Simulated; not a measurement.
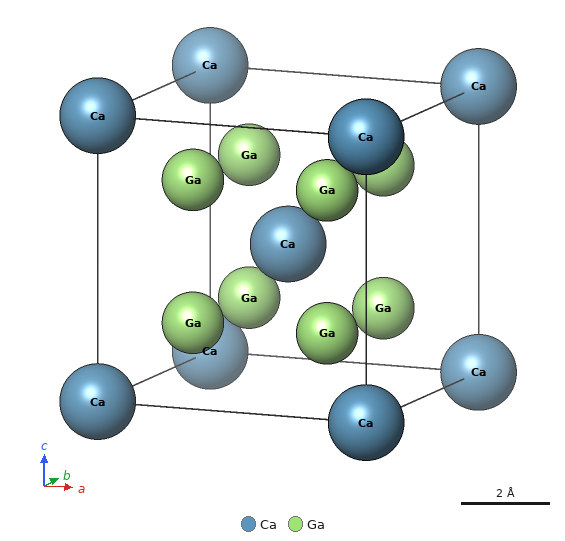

Spheres-only drawing of the structure, looking slightly off an axis. The frame is the conventional unit cell; atoms at its boundary are shown with their periodic copies. Cell: a = 6.66 Å, b = 6.66 Å, c = 6.66 Å, α = 90.00°, β = 90.00°, γ = 90.00°.

The model was built from a structure type filled with these elements by a generator (whether the compound takes this form wasn't checked). Earlier steps of the study may have refined or changed the cell and positions. An electronic-structure calculation with the program was run on it.

**Explain the picture.**

Formula: CaGa4. Space group: Im-3m (No. 229). Lattice: body-centred cubic. Counting shared atoms by their share gives 2 Ca, 8 Ga, or 10 atoms. The neighbours of Ca are eight Ga in a cubic arrangement at about 2.9 Å. Ga is linked to two Ca in a linear arrangement at about 2.9 Å.

The numbers come from an electronic-structure code, DFT PBE, scalar-relativistic, plane waves, PAW, using cutoff 420 eV, k-points about 0.17 Å⁻¹ apart, Gaussian smearing of 0.1 eV, no spin polarisation.

**How large a gap does the method give, if there is one?**

A metal: bands cross the Fermi level.

**Give the Bader charge of each element.**

Ca +1.14 e; Ga -0.28 e.

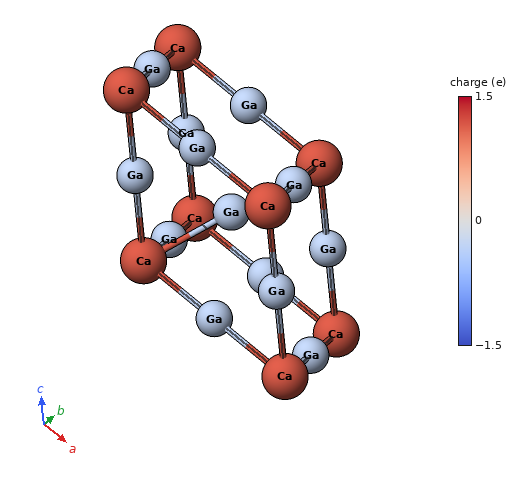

The atoms coloured by those charges. The run's cell of 5 atoms is drawn, so axes and origin can differ from the first picture.

**Does the calculation find this structure at rest?**

Yes. All forces vanish to within 0.01 eV/Å. The pressure is 0.0 GPa, close to zero.

The PBE single point behind this (5 atoms in its input) took 48 s on one thread of Arm Neoverse V1, with a peak memory of 0.56 GiB. The command was `dft run input.yaml --threads 1 --pin off --max-ram 2560MiB --backend cpu --events-out ev --progress --plain --runs-dir out`. The host was shared, and the program was a development build.
